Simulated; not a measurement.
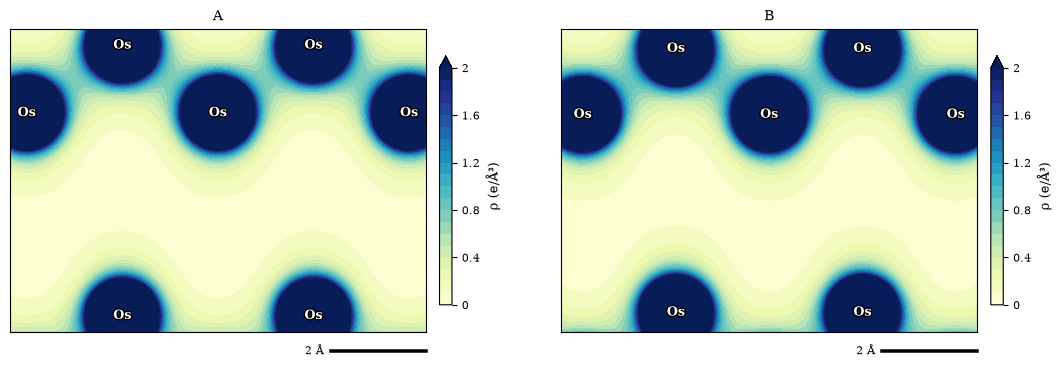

Os. The valence electron density of two cells that differ in size, on the (101̄) plane of each (indices in the axes of the calculation cell), at one length scale and on one colour scale: A has 23.3 Å³ an atom and B 21.7.

Computed with DFT, PBEsol, plane waves (420 eV) with PAW, scalar-relativistic.

Core electrons are frozen (PAW), and the valence fields are smoothed inside the atomic spheres.

The larger cell:

```
Os
1.0
     0.00000    2.85712    2.85712
     2.85712    0.00000    2.85712
     2.85712    2.85712    0.00000
Os
2
Direct
  0.12500 0.12500 0.12500
  0.87500 0.87500 0.87500
```

The smaller cell: a = 3.942 Å, b = 3.942 Å, c = 3.942 Å, α = 60.00°, β = 60.00°, γ = 60.00°.

> What does the compression do to the bonding and the properties?

From the larger cell to the smaller, the shortest Os–Os contact goes from 2.47 to 2.41 Å, and the density at its midpoint from 0.76 to 0.84 e/Å³; the pressure goes from −19 to −8 GPa.

Run times: two timed runs behind this (PBEsol equation of state; inputs of 2 atoms) needed 1.2 s of wall time each, on 2 threads of Intel Xeon Platinum 8488C (Sapphire Rapids). The hosts were shared, and the program was a development build.
